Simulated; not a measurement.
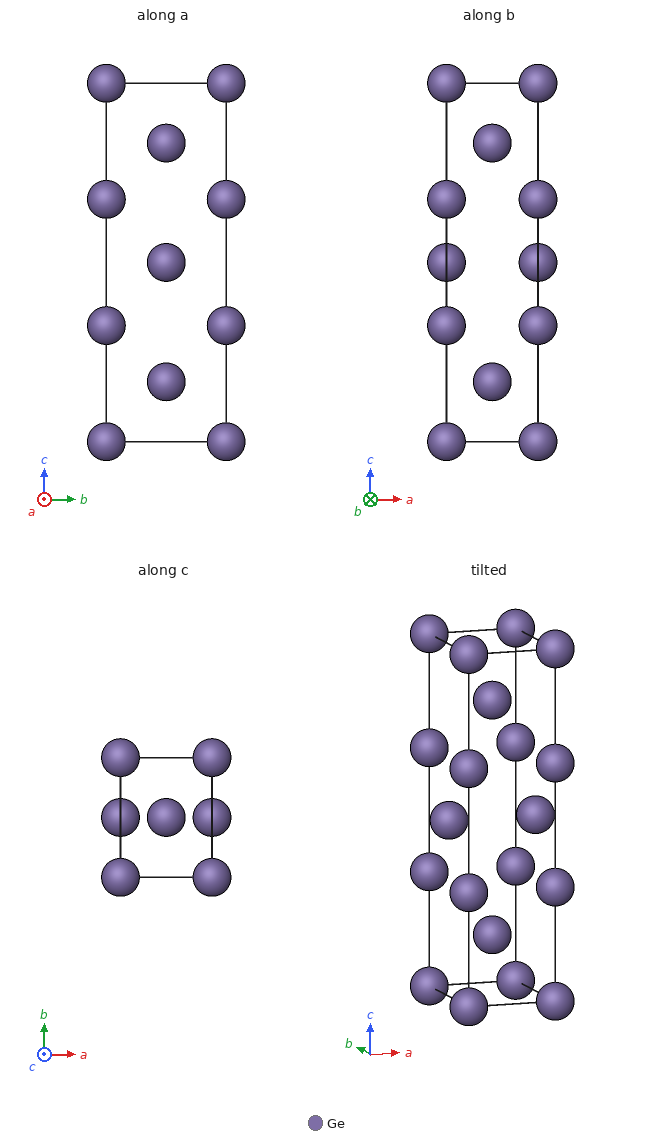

The structure above is drawn in spheres-only style and viewed along the a axis, along the b axis, along the c axis and slightly off an axis. One conventional unit cell is framed, with atoms on its boundary repeated.

Lattice parameters: a = 2.849 Å, b = 3.728 Å, c = 11.158 Å, α = 90.00°, β = 90.00°, γ = 90.00°.

Set out the cell and atoms as a table of Wyckoff sites, with free fractional coordinates to two decimals.

Space group Pmmm (No. 47).
```tsv
atom	site	x	y	z
Ge	2t	0.50	0.50	0.83
Ge	1g	0.00	0.50	0.50
Ge	1a	0.00	0.00	0.00
Ge	2q	0.00	0.00	0.68
```

Provenance: a structure type filled with this element by a generator (whether the element takes this form wasn't checked). The final geometry of a relaxation with the program, DFT PBE, scalar-relativistic, plane waves, PAW is shown.

The PBE cell relaxation behind this (12 atoms in its input) needed 30 min on one thread of Arm Neoverse V1, with a peak memory of 1.4 GiB. The host was shared with other jobs. The program was a development build.
